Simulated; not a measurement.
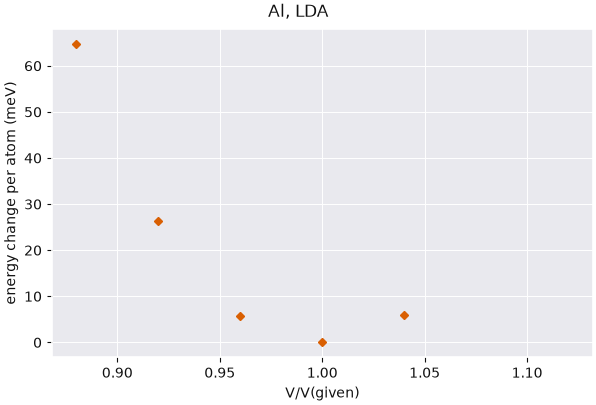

The figure shows the energy change per atom against V/V(given) for Al, space group Im-3m (No. 229).

Cell as given: a = 2.763 Å, b = 2.763 Å, c = 2.763 Å, α = 109.47°, β = 109.47°, γ = 109.47°; 1 atom.

Method: plane-wave DFT, scalar-relativistic PAW made under PBE with cores redone for the functional, no dispersion; the given relaxed cell is scaled uniformly, energy at zero smearing counts from the unscaled cell, pressure at the given Fermi-Dirac smearing is positive in compression. Level: LDA, no spin polarisation.

- wave cutoff: 420 eV
- smearing width: 0.1 eV
- k mesh: 16×16×16

V(given) is 16.24 Å³/atom.

The points at V/V(given) 1.08 and 1.12 are left out of the plot. What values does the calculation give there?

```json
{"V/V(given)": "1.08", "energy change per atom (meV)": "21.57"}
{"V/V(given)": "1.12", "energy change per atom (meV)": "44.79"}
```

Timing: 7 timed runs behind this took 0.45 to 0.62 s of wall time each (median 0.48 s), on 2 threads of Arm Neoverse V2. The hosts were shared, so the times are rough. The program was a development build.
